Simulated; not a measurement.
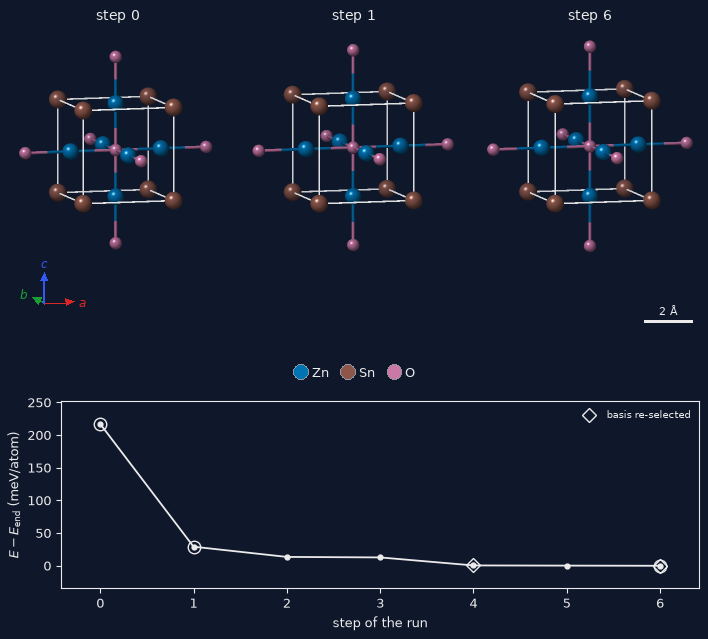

Frames of a relaxation of crystalline Zn3SnO (a generated structure, set up in Pm-3m) (coarse preliminary run), marked on the history of the run. A ball-and-stick model of the cell of the calculation, seen slightly off an axis.

All numbers below come from DFT PBEsol, scalar-relativistic, plane waves, PAW.

Input
```yaml
crystal:
  lattice:
    - [3.9845265823, 0.0, 0.0]
    - [0.0, 3.9845265823, 0.0]
    - [0.0, 0.0, 3.9845265823]
  atoms:
    - { symbol: Zn, position: [0.0, 0.5, 0.5] }
    - { symbol: Zn, position: [0.5, 0.0, 0.5] }
    - { symbol: Zn, position: [0.5, 0.5, 0.0] }
    - { symbol: Sn, position: [0.0, 0.0, 0.0] }
    - { symbol: O, position: [0.5, 0.5, 0.5] }
basis:
  ecutwfc: 420
kpoints:
  mp_grid: { grid: [6, 6, 6] }
hamiltonian:
  xc: pbesol
scf:
  occupations: { method: gaussian, width: 0.1 }
output:
  forces: true
  stress: true
  eigenvalues: true
relax:
  adjacent_minimum: "off"
  f_tol: 0.05
  max_steps: 80
  cell: { stress_tol: 0.5 }
```

Command:
```bash
dft run input.yaml --threads 2 --pin off --max-ram 6144MiB --backend cpu --events-out ev --progress --plain --runs-dir out
```

> Describe the path.

The atoms keep their places relative to the cell (all moves are under 0.005 Å). The volume changes by +22.4 %, with a = b = c 3.985 → 4.263 Å (+7.0 %). Some distances before and after: Zn1–O5 1.992 → 2.131 Å. The space group stays Pm-3m (No. 221). The energy falls by 217 meV per atom in 4 accepted moves (6 points after the start). All forces vanish by symmetry, so only the cell relaxes. The pressure goes from 29.56 to 0.09 GPa. The SCF was repeated twice at an unchanged geometry on a basis and grid sized afresh for the cell, which shifted the energy by 12.3 meV per atom at most. Energy changes below include the shifts from bases selected anew. From step 0 to 1: volume +14.3 %, energy −188 meV per atom. From step 1 to 6: volume +7.1 %, energy −29.2 meV per atom.

The PBEsol cell relaxation behind this (5 atoms in its input) needed 8.2 s (wall time) on 2 threads of Intel Xeon 6975P-C (Granite Rapids), with a peak memory of 0.46 GiB. The host was shared with other jobs. The program was a development build.
